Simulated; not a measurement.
```
CELL_PARAMETERS angstrom
5.67307 -0.14400 -0.29260
-0.14230 5.47408 -0.02895
-0.27071 -0.05438 6.31177
ATOMIC_POSITIONS crystal
Al 0.14977 0.72183 0.56684
Al 0.86781 0.21523 0.55724
Al 0.64834 0.67225 0.71931
Al 0.80178 0.37901 0.04753
Al 0.29343 0.31950 0.83266
Al 0.60663 0.93174 0.12549
Al 0.40410 0.51002 0.24428
Al 0.41305 0.12589 0.47860
Al 0.07208 0.97259 0.14130
N 0.14523 0.05624 0.63050
N 0.65894 0.25023 0.29840
N 0.58932 0.13476 0.88750
N 0.92869 0.52334 0.68852
N 0.33381 0.84582 0.28626
N 0.38995 0.48779 0.56863
N 0.13659 0.31360 0.09845
N 0.63993 0.01418 0.68671
N 0.56201 0.60980 0.99644
```

Theory: DFT PBEsol, scalar-relativistic, plane waves, PAW.

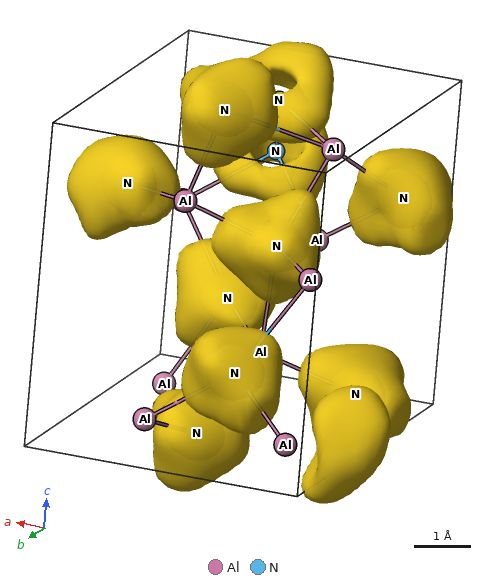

AlN (amorphous cell). Isosurface of the electron localisation function at 0.75 (yellow), seen at an oblique angle. Core shells and regions of very low density are left out. Sticks mark near contacts.

Q: Where are the electrons localised?

A: The surface consists of one region between bonded N–N atoms (shared pairs), nine regions on N in which the atom's valence shell and bonds are merged and one pocket between the atoms, centred on no nucleus (multi-centre or interstitial), counted in one cell of 18 atoms. Any copies at cell faces, edges or corners count once.

Values along some short contacts:
N–N (1.48 Å): the ELF peaks at about 0.85 between the atoms: a shared electron pair. Al–N (1.84 Å): the ELF peaks at about 0.85 in the valence shell of N, 0.8 Å from its nucleus, and is about 0.85 at the midpoint.

Run time: the PBEsol single point behind this (18 atoms in its input) needed 25 s on 2 threads of Arm Neoverse V1, with a peak memory of 0.52 GiB. The command was `dft run input.yaml --threads 2 --pin off --max-ram 5120MiB --backend cpu --events-out ev --progress --plain --runs-dir out`. The host was shared, so the time is rough. The program was a development build.
